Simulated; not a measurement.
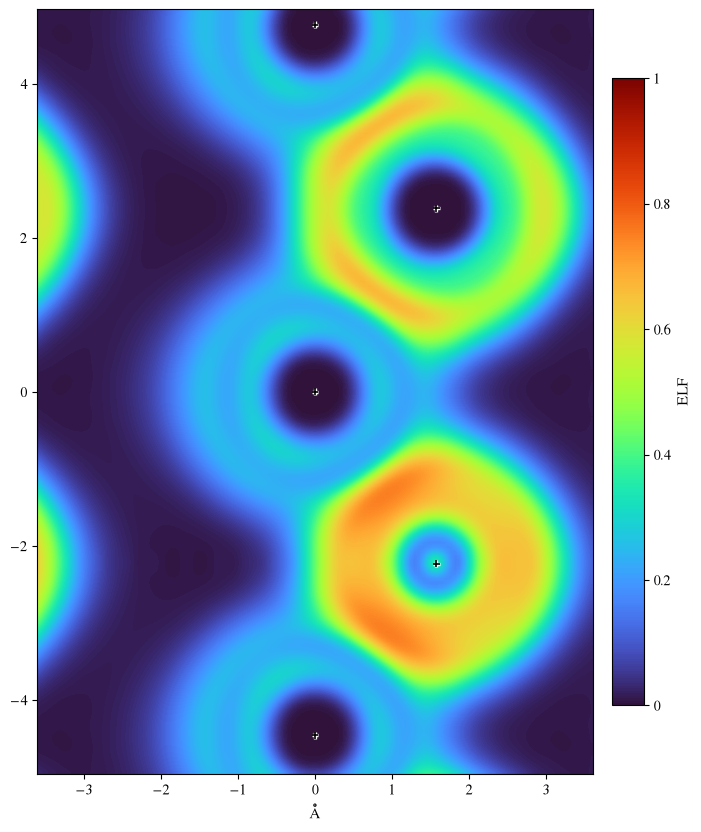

The ELF on a plane through atoms (crosses mark nuclei in the plane).

Method: DFT PBE, scalar-relativistic, plane waves, PAW.

Candidates:
A. Cd2HgTe3, a = 4.69 Å, b = 4.69 Å, c = 11.47 Å, α = 90.00°, β = 90.00°, γ = 120.00°. Space group P3m1; a structure generated by program, which may or may not match a known phase.
B. In4Sb3As, a = 6.53 Å, b = 6.53 Å, c = 6.53 Å, α = 90.00°, β = 90.00°, γ = 90.00°. Space group P-43m; a structure generated by program, which may or may not match a known phase.
C. MoWSe4, a = 3.32 Å, b = 7.92 Å, c = 5.75 Å, α = 90.00°, β = 90.00°, γ = 90.00°. Space group Pmm2; a structure generated by program, which may or may not match a known phase; changed on purpose from its base cell (volume × 0.97, shape and atoms relaxed); computed without spin polarisation.

**Which candidate gave the map?**

Candidate B: In4Sb3As on the (11̄0) plane of the conventional cell, which holds In, Sb and As. In–As (2.73 Å): the ELF peaks at about 0.75 between the atoms. In–Sb (2.86 Å): the ELF peaks at about 0.65 between the atoms.

Wall time of the runs: PBE cell relaxation (8 atoms), 14 s; PBE fixed-volume relaxation (6 atoms), 42 s; PBE single point (6 atoms), 89 s. They ran on 4 threads of Intel Xeon 6975P-C (Granite Rapids). This isn't a like-for-like benchmark. The hosts were shared with other jobs. The program was a development build.
